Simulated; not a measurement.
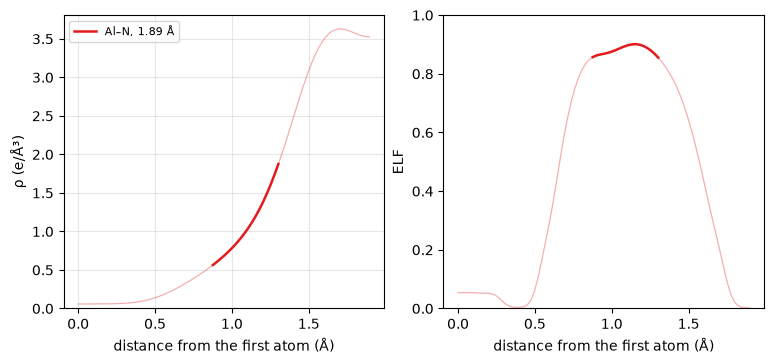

*AlN. Valence charge density (pseudo) and electron localisation function along straight lines between neighbouring atoms. Thin, pale parts lie inside the atomic spheres.*

Space group R3m; started from the zincblende prototype, which need not be the ambient phase; changed on purpose from its base cell (epitaxial 111 strain +1.0%).

Theory: DFT, PBE, plane waves, PAW.

In a PAW calculation such maps are meaningful between the atoms, not at the nuclei.

Q: What kind of bonding do the profiles show?

A: Al–N (1.89 Å): the density is about 0.68 e/Å³ at the midpoint; the ELF peaks at about 0.90 between the atoms (a shared but strongly polarised pair).

The PBE single point behind this (2 atoms in its input) took 1.2 s (wall time) on 2 threads of AMD EPYC 7R13 (Zen 3), with a peak memory of 0.43 GiB. The host was shared with other jobs. The program was a development build.
